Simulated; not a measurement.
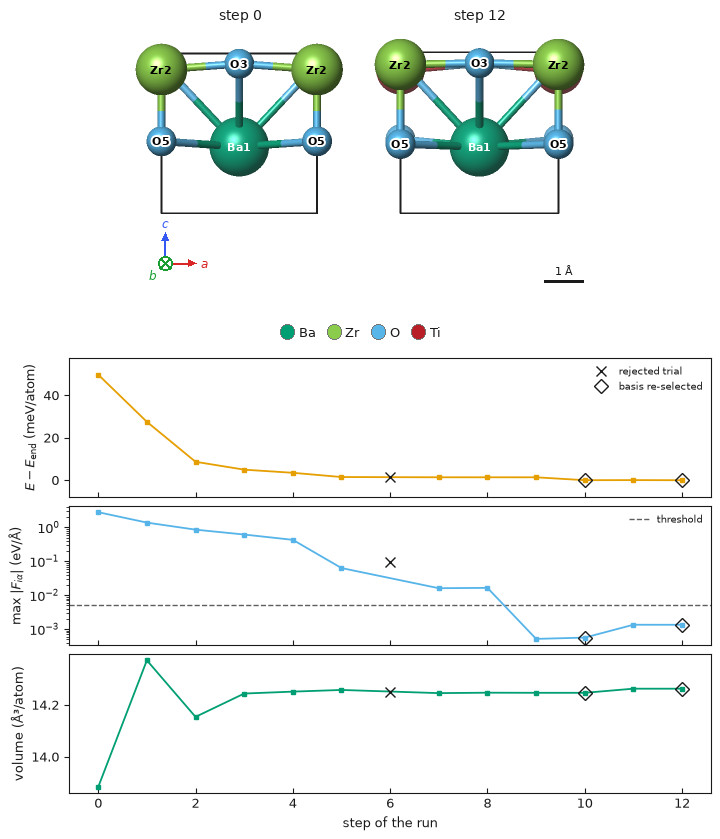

First and last geometry of a relaxation of a crystal of Ba$_{2}$ZrTiO$_{6}$ (built on the tetragonal perovskite B host type), with the history of the run. Style: ball-and-stick. Shown: the cell of the calculation, along the b axis.

All numbers below come from DFT, PBE, plane waves, PAW.

Input file:
```yaml
crystal:
  lattice:
    - [4.0720006, 0.0, 0.0]
    - [0.0, 8.14400121, 0.0]
    - [0.0, 0.0, 4.18657334]
  atoms:
    - { symbol: Ba, position: [0.5, 0.25, 0.41745854] }
    - { symbol: Zr, position: [0.0, 0.0, 0.8999573] }
    - { symbol: O, position: [0.5, 0.0, 0.93577946] }
    - { symbol: O, position: [0.0, 0.25, 0.93577946] }
    - { symbol: O, position: [0.0, 0.0, 0.45102825] }
    - { symbol: Ba, position: [0.5, 0.75, 0.41745854] }
    - { symbol: Ti, position: [0.0, 0.5, 0.8999573] }
    - { symbol: O, position: [0.5, 0.5, 0.93577946] }
    - { symbol: O, position: [0.0, 0.75, 0.93577946] }
    - { symbol: O, position: [0.0, 0.5, 0.45102825] }
kpoints:
  mp_grid: { grid: [6, 4, 6] }
hamiltonian:
  xc: pbe
scf:
  occupations: { method: fermi_dirac, width: 0.02 }
relax:
  f_tol: 0.005
  cell: {}
```

Launched with:
```bash
dft run input.yaml --threads 2 --pin off --max-ram 29491MiB --backend cpu --events-out ev --progress --plain --runs-dir out
```

What do the curves and the structures tell?

Answer. It converged. The largest move relative to the cell is that of Zr2, 0.10 Å along +c. By element the largest moves are Zr 0.10 Å, O 0.10 Å, Ba 0.08 Å, Ti 0.05 Å. The volume changes by +2.7 %, with a 4.072 → 4.137 Å (+1.6 %), b 8.144 → 8.174 Å (+0.4 %), c 4.187 → 4.218 Å (+0.7 %). Near-neighbour distances that change, for instance: Zr2–O5 1.879 → 2.081 Å, Zr2–O5 (another image) 2.307 → 2.137 Å, Ba1–Zr2 3.517 → 3.662 Å, Ti7–O10 2.307 → 2.407 Å. Bond angles that change, for instance: O3–Zr2–O3 171.6° → 177.9°, Zr2–O3–Zr2 171.6° → 177.9°, O4–Ti7–O9 171.6° → 167.0°. The space group stays Pmm2 (No. 25). Over 9 accepted moves (12 points after the start) the energy falls by 49.8 meV per atom. The largest force component goes from 2.8 to 0.0013 eV/Å. Pressure: 5.39 GPa at the start and 0.01 GPa at the end. The line search rejected the trial step at point 6 of the run, counted from 0. At 2 points the geometry stayed and the basis and grid were re-selected for the new cell (energy shift of 1.4 meV per atom at most each time). Cost: 2.7 min on 2 threads of AMD EPYC 7R13 Processor (Zen 3) (shared host), peak memory 0.75 GiB.
